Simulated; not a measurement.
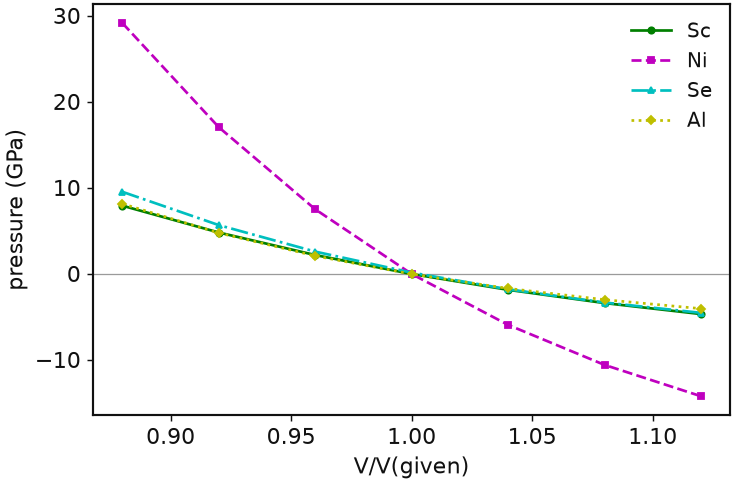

Plotted: pressure against V/V(given), with one curve for each element, for Al, Ni, Sc and Se (all in space group Im-3m (No. 229)).

Calculation: plane-wave DFT, scalar-relativistic PAW made under PBE with cores redone for the functional, no dispersion; the given relaxed cell is scaled uniformly, energy at zero smearing counts from the unscaled cell, pressure at the given Fermi-Dirac smearing is positive in compression. Level: BLYP, no spin polarisation.

- wave cutoff: 420 eV
- smearing width: 0.1 eV

Settings that differ: Sc: k mesh 14×14×14; Ni: k mesh 17×17×17; Se: k mesh 14×14×14; Al: k mesh 15×15×15; V(given) differs: Sc 25.24 Å³/atom, Ni 11.49 Å³/atom, Se 22.69 Å³/atom, Al 18.19 Å³/atom.

Q: Order the curves by fitted bulk modulus, smallest first.

A: Al 47, Sc 51, Se 55, Ni 170 GPa.

Q: For Sc: read off the course of the pressure.

A: It falls from 7.91 GPa at V/V(given) 0.88 to −4.69 GPa at 1.12, and changes sign near 1.00.

Q: For Ni: read off the course of the pressure.

A: It falls from 29.14 GPa at V/V(given) 0.88 to −14.24 GPa at 1.12, and changes sign near 1.00.

Q: For Se: read off the course of the pressure.

A: It falls from 9.52 GPa at V/V(given) 0.88 to −4.55 GPa at 1.12, and changes sign near 1.00.

Q: For Al: what does the pressure do across the range?

A: It falls from 8.13 GPa at V/V(given) 0.88 to −4.06 GPa at 1.12, and changes sign near 1.00.

Note: held non-magnetic: a magnetic state may lie lower (Ni).

Run times: 28 timed runs behind this (BLYP equation of state) took 0.52 to 1.4 s of wall time each (median 0.75 s), on 2 threads of various Arm Neoverse and Intel Xeon processors. Launch command of the longest: `dft run input.yaml --threads 2 --pin off --max-ram 5120MiB --backend cpu --events-out ev --progress --plain --runs-dir out`. The hosts were shared, so the times are rough. The program was a development build.
